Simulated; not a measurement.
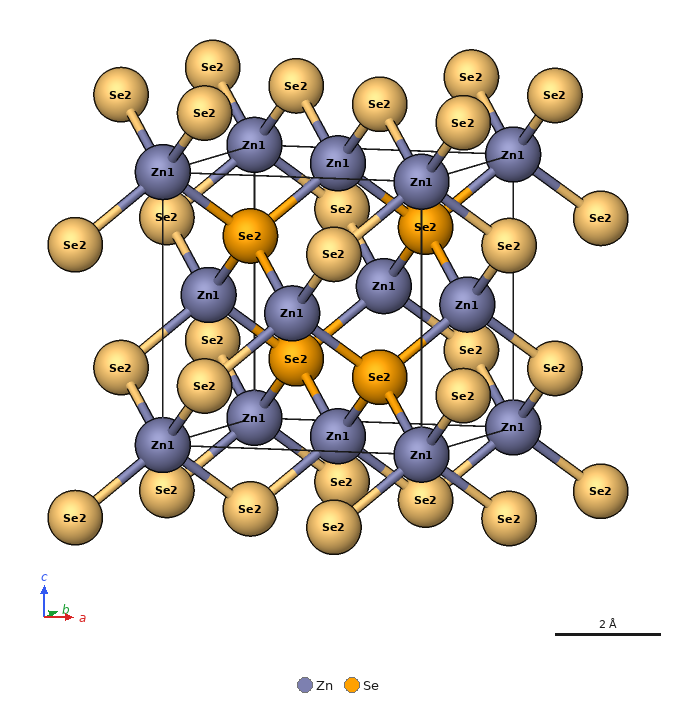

The input geometry (ball-and-stick view of the cell 4 times as large as that of the calculation, set on its symmetry axes, seen slightly off an axis; neighbours outside the cell are drawn fainter; atoms are numbered from 1 in the order of the input). An atom can appear more than once, as a periodic image. Near neighbours in the periodic cell (some may lie outside the picture): Zn has 4 Se at 2.26 Å; Se has 4 Zn at 2.26 Å.

Single-point calculation of ZnSe

System: ZnSe (F-43m, 2 atoms in the cell).
Method: DFT, PBEsol, PAW with the program's default frozen-core files, scalar-relativistic, no spin polarisation.

Its volume is 0.80 times that of the source entry. It belongs to a series of runs on one base structure; here: volume scaled by 0.8, PAW files. Figures and captions count atoms from 1; the log counts them from 0 in places.

## The input
```yaml
crystal:
  lattice:
    - [0.0, 2.6149038414, 2.6149038414]
    - [2.6149038414, 0.0, 2.6149038414]
    - [2.6149038414, 2.6149038414, 0.0]
  atoms:
    - { symbol: Zn, position: [0.0, 0.0, 0.0] }
    - { symbol: Se, position: [0.25, 0.25, 0.25] }
kpoints:
  mp_grid: { grid: [11, 11, 11] }
scf:
  occupations: { method: fermi_dirac, width: 0.08 }
hamiltonian:
  xc: pbesol
  pseudopotentials: { kind: paw }
output:
  forces: true
  stress: true
  eigenvalues: true
  populations: true
  write_density: true
  write_potential: true
  elf: true
  volumetric_format: npy
```

Hardware: 1 thread of Arm Neoverse V1, 112 GiB of memory available, shared host.

Launched with:
```bash
dft run input.yaml --threads 1 --pin off --max-ram 2048MiB --backend cpu --events-out ev --progress --plain --runs-dir out
```

## Output
```
Engine: dft, aarch64-unknown-linux-gnu
Pseudopotentials: kind: paw
Pseudopotential: Zn, paw, valence charge 12, recommended cutoff 420 eV (normal), Zn.paw
Pseudopotential: Se, paw, valence charge 16, recommended cutoff 420 eV (normal), Se.paw
Functional definition: PBEsol
  exchange = pbesol_x
  correlation = pbesol_c
Crystal: 2 atoms, lattice volume = 35.760 Å³
Basis set: ecut = 420 eV, 725 PW (Γ), exchange–correlation on 50×50×50 points (8 copies of the dense FFT grid, shifted against one another)
Bands: 18, of which v1, the nominal top of the filled ones, is band 14 counted from 1 (13 counted from 0)
Symmetry: 24 space group operations
Space group: F-43m (ITA 216), of the structure as read, at distance tolerance 3.3e-5 Å
k-points: 56 of 1331 (time reversal used)
Non-local potential: Zn, projectors of the file, l = 0: 2, l = 1: 2, l = 2: 3, l = 3: 1
Non-local potential: Se, projectors of the file, l = 0: 2, l = 1: 2, l = 2: 3, l = 3: 1
PAW form: soft (Blöchl's): semilocal exchange-correlation on the pseudo side does not see the compensation charge
PAW frozen core: Zn, regenerated for the run's functional, and the local potential with it (the file was generated under x = pbe(κ = 0.804, μ = 0.2195149727645171), c = pbe(β = 0.06672455060314922))
PAW frozen core: Se, regenerated for the run's functional, and the local potential with it (the file was generated under x = pbe(κ = 0.804, μ = 0.2195149727645171), c = pbe(β = 0.06672455060314922))
PAW one-centre angular grid: Zn, 590 points (default); XC on 64 Gauss nodes
PAW one-centre angular grid: Se, 590 points (default); XC on 64 Gauss nodes
Initial density: superposition of atomic densities (neutral atoms: chi_scale 0, normalization atom), corrected by the library's trained network
Initial wavefunctions: pseudopotential atomic-orbital guess
Functional: x = pbesol(κ = 0.804, μ = 0.12345679012345678), c = pbesol(β = 0.046)
SCF iter   1: F=—  HF=-8705.910388 eV  |F-HF|=—  |Δ(HF+E_count)|=         —  Δρ=4.65e-3  dr2=5.37e-3  ethr=1.77e-3  ⟨swp⟩=5.2  Hψ=5163  notcnv=0
preconditioner: auto → none  [insulator: Δε(μ)=2.166 eV  Ē_g=13.176 eV  σ=0.080 eV  W_gap=1.00  n_scr=14 (ndim 8)  ℏωp=26.3 eV  f_vac=0.045  D(μ)=0.00/eV (n_scr^D=0)  ε∞_Penn≈5.0]
SCF iter   2: F=—  HF=-8705.908442 eV  |F-HF|=—  |Δ(HF+E_count)|=   1.95e-3  Δρ=1.64e-3  dr2=6.56e-4  ethr=1.92e-5  ⟨swp⟩=2.0  Hψ=2093  notcnv=0
SCF iter   3: F=—  HF=-8705.908092 eV  |F-HF|=—  |Δ(HF+E_count)|=   3.50e-4  Δρ=9.29e-4  dr2=1.64e-4  ethr=2.34e-6  ⟨swp⟩=2.0  Hψ=1456  notcnv=0
SCF iter   4: F=—  HF=-8705.908069 eV  |F-HF|=—  |Δ(HF+E_count)|=   2.27e-5  Δρ=3.41e-4  dr2=2.06e-5  ethr=5.85e-7  ⟨swp⟩=2.0  Hψ=1257  notcnv=0
SCF iter   5: F=—  HF=-8705.908059 eV  |F-HF|=—  |Δ(HF+E_count)|=   1.05e-5  Δρ=5.36e-5  dr2=4.52e-7  ethr=7.37e-8  ⟨swp⟩=2.4  Hψ=1539  notcnv=0
SCF iter   6: F=-8705.908059 eV  HF=-8705.908059 eV  |F-HF|=1.08e-9  |Δ(HF+E_count)|=   1.73e-7  Δρ=3.86e-6  dr2=2.35e-9  ethr=3.57e-10  ⟨swp⟩=8.2  Hψ=6501  notcnv=0
SCF 1 converged in 6 iterations: F = -8705.908059 eV  dr2 = 2.35e-9
  greatest PAW one-centre occupation: 1.000 electrons in one spin orbital (limit 2), on the Se atom at site 1 (counted from 0), in its partial waves of l = 2
```

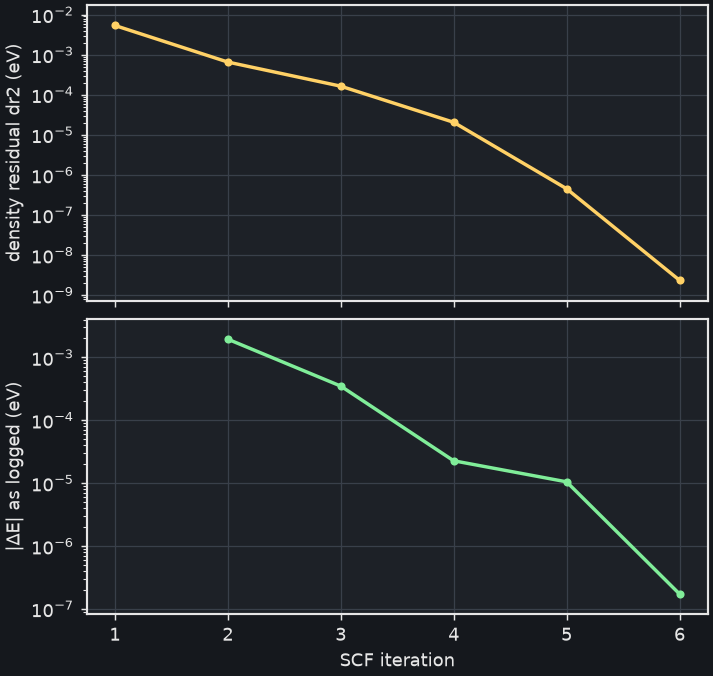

Convergence of the self-consistent field: density residual dr2 and size of the energy change against the SCF iteration. The residual falls at every step.

```
SCF converged after 6 iterations
Free energy (F): -8705.908059 eV
Harris-Foulkes:  -8705.908059 eV  (|F-HF|=1.08e-9)
Internal energy: -8705.908059 eV  (E = F + TS)
E sigma→0 (E₀):  -8705.908059 eV
Entropy (-TS):   -0.000000 eV (-0.000 meV/atom)
Fermi energy:    11.555369 eV
--- Per-component energies (eV) ---
  E_band       = -304.896741
  E_kinetic    = 257.109839
  E_local      = -4021.413563  (includes V_loc(G=0)·N_el)
  E_nonlocal   = 20.222255
  E_hartree    = 1883.549647
  E_xc         = -243.194447
  E_vxc        = -156.052763  (∫ρ·V_xc dr)
  E_paw        = -3655.270994  (= ΣΔE_a)
  E_vpaw       = -171.861849  (= ΣTr[D̂ρ^β])
  E_aug_tail   = -0.000968  (compensation charges beyond the density's cutoff)
  E_ewald      = -2948.715633
  E_core_change = 1.805805  (= ΣΔE_core)
  E_smearing   = -0.000000  (= −TS)
  E_closure    = -0.000000  (closes the sum)
  Σ components = -8705.908059   (vs F -8705.908059, Δ=0.00e0)
--- Forces (eV/Å), atoms counted from 1 ---
  atom   1  Zn     0.00000000    -0.00000000     0.00000000
  atom   2  Se    -0.00000000     0.00000000     0.00000000
  max |Σ_I F_I| component: 2.13e-16 eV/Å
--- Stress (GPa, compression-positive) ---
       24.102665       0.000000      -0.000000
       -0.000000      24.102665       0.000000
       -0.000000       0.000000      24.102665
  P = ⅓ Tr σ = 24.1027 GPa (241.027 kbar)
--- Band table (eV; the first three rows and the last of 56) ---
  k-point 0: bands = ["-37.1154", "-37.1154", "-37.1154", "-37.1047", "-37.1047", "-4.7340", "2.6816", "2.6816", "2.6816", "3.3114", "3.3114", "10.4417", "10.4417", "10.4417", "12.6352", "16.0020", "16.0020", "16.0020"]
  k-point 1: bands = ["-37.1153", "-37.1153", "-37.1153", "-37.1047", "-37.1047", "-4.6514", "2.6727", "2.6959", "2.6959", "3.3093", "3.3093", "9.4817", "10.3083", "10.3083", "13.2741", "16.0520", "16.2041", "16.2041"]
  k-point 2: bands = ["-37.1153", "-37.1152", "-37.1152", "-37.1047", "-37.1047", "-4.4174", "2.6597", "2.7325", "2.7325", "3.3066", "3.3066", "7.8696", "9.9879", "9.9879", "13.7113", "16.6185", "16.6185", "16.7110"]
  k-point 55: bands = ["-37.1152", "-37.1149", "-37.1142", "-37.1048", "-37.1043", "-3.0093", "2.7662", "3.0202", "3.1967", "3.2661", "3.8223", "4.4134", "6.1600", "6.9201", "15.3805", "16.8751", "17.9372", "18.4846"]
--- Löwdin populations: 2 sites ---
  site symbol       q [e]
     0     Zn     10.6940
     1     Se     17.0795
  spilling = 0.008090 (of n_electrons = 28.000000)
```

## File populations.tsv
```
# site	symbol	l	j	q
# orbitals = lowdin
# n_electrons = 28.000000
# spilling = 0.008090
0	Zn	0_4S	-	0.729411
0	Zn	2_3D	-	9.964560
1	Se	0_4S	-	1.844745
1	Se	1_4P	-	5.234939
1	Se	2_3D	-	9.999832
```

## File rho_z.tsv
```
# z_ang	rho[e/angstrom^3]
# format = dft-planar-average/11
# lattice	0.000000000	2.614903841	2.614903841
# lattice	2.614903841	0.000000000	2.614903841
# lattice	2.614903841	2.614903841	0.000000000
# sites	2
# site	30	0.000000000	0.000000000	0.000000000
# site	34	1.307451921	1.307451921	1.307451921
0.000000	1.547677e0
0.147921	1.464599e0
0.295843	1.244191e0
0.443764	1.154858e0
0.591685	1.310876e0
0.739606	1.600616e0
0.887528	1.774285e0
1.035449	1.647780e0
1.183370	1.273568e0
1.331292	8.575131e-1
1.479213	5.474186e-1
1.627134	3.628076e-1
1.775056	2.623268e-1
1.922977	2.065901e-1
2.070898	1.714856e-1
2.218819	1.470595e-1
2.366741	1.331508e-1
2.514662	1.307941e-1
2.662583	1.426157e-1
2.810505	1.734826e-1
2.958426	2.333830e-1
3.106347	3.501205e-1
3.254269	5.735120e-1
3.402190	9.326355e-1
3.550111	1.331615e0
```

## File v_z.tsv
```
# z_ang	v_es[eV]	v_tot[eV]
# format = dft-planar-average/11
# xc	pbesol
# density_cutoff_ev	1680
# datasets	Zn=:simpson_from_first_knot:soft:shift=-765113	Se=:simpson_from_first_knot:soft:shift=-935943
# lattice	0.000000000	2.614903841	2.614903841
# lattice	2.614903841	0.000000000	2.614903841
# lattice	2.614903841	2.614903841	0.000000000
# sites	2
# site	30	0.000000000	0.000000000	0.000000000
# site	34	1.307451921	1.307451921	1.307451921
0.000000	1.011381e0	-1.185038e1
0.147921	1.789179e-1	-1.302196e1
0.295843	8.225434e-2	-1.328059e1
0.443764	6.096274e-1	-1.275102e1
0.591685	1.547526e0	-1.165454e1
0.739606	2.721406e0	-1.019032e1
0.887528	4.004944e0	-8.537804e0
1.035449	5.219759e0	-6.908667e0
1.183370	6.159920e0	-5.463811e0
1.331292	6.816076e0	-4.207919e0
1.479213	7.454592e0	-2.935485e0
1.627134	8.260535e0	-1.512238e0
1.775056	9.317227e0	1.177405e-1
1.922977	1.056099e1	1.879710e0
2.070898	1.166540e1	3.410240e0
2.218819	1.228816e1	4.334439e0
2.366741	1.244221e1	4.630009e0
2.514662	1.219269e1	4.367378e0
2.662583	1.139533e1	3.450702e0
2.810505	1.012903e1	1.838332e0
2.958426	8.634843e0	-3.371884e-1
3.106347	7.081657e0	-2.772195e0
3.254269	5.537179e0	-5.234295e0
3.402190	3.993026e0	-7.626260e0
3.550111	2.408563e0	-9.919462e0
```

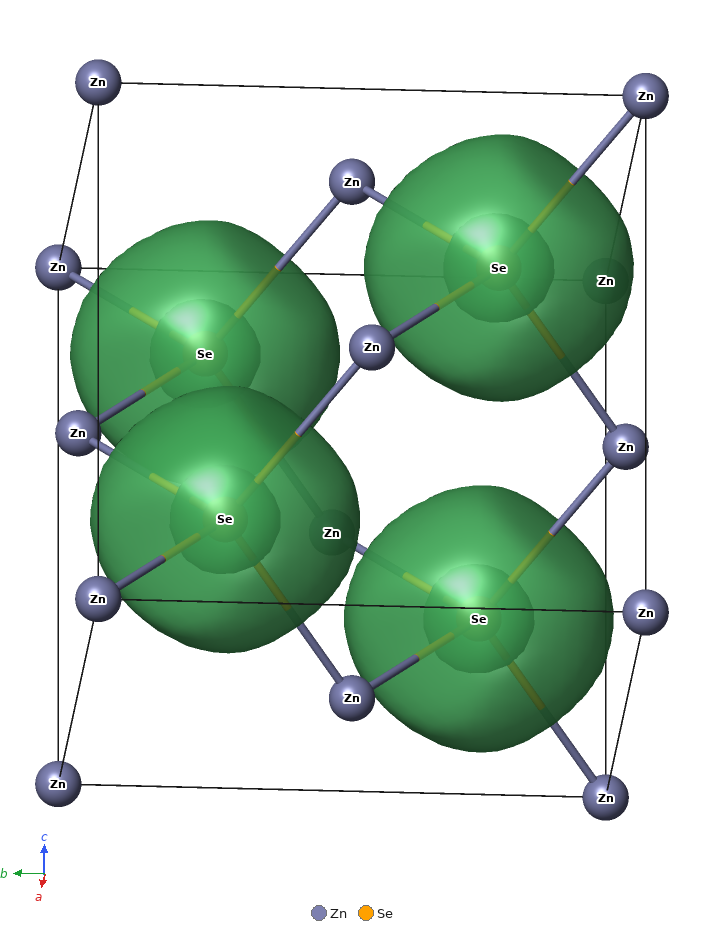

Isosurface of the electron localisation function at 0.6 (green), seen at an oblique angle. Only the valence region is drawn (cores and ρ < 0.01 e/Å³ removed). Sticks mark near contacts. The outline is the cell set on symmetry axes. Along the contacts the grid gives the following. Zn–Se (2.26 Å): the ELF is about 0.60 at the midpoint. In a PAW calculation such maps are meaningful between the atoms, not at the nuclei.

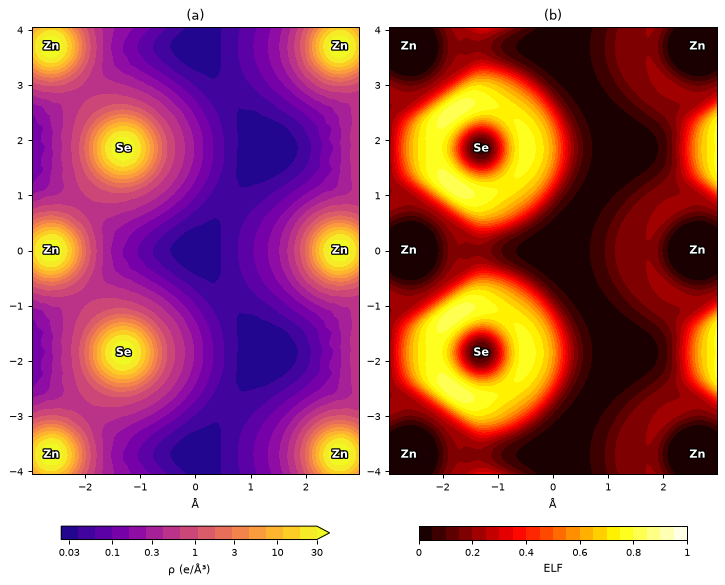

(a) valence pseudo-density; (b) ELF on the (110) plane of the conventional cell. Zn–Se (2.26 Å): ρ at the midpoint is about 0.63 e/Å³; the ELF is about 0.60 at the midpoint. Away from the nuclei the density in this plane falls to 0.02 e/Å³ at its lowest.

## Summary

```csv
quantity,value
outcome,converged
space group (tolerance 0.01 Å),F-43m (216)
electrons treated,28
free energy,−8705.9081 eV
Fermi energy,11.555 eV
pressure,24.10 GPa
largest force (length of the vector),under 0.001 eV/Å
wall time,5.9 s
peak memory,0.34 GiB
```

The cell is under a pressure of 24 GPa at this level, so it is not at its volume of zero pressure.
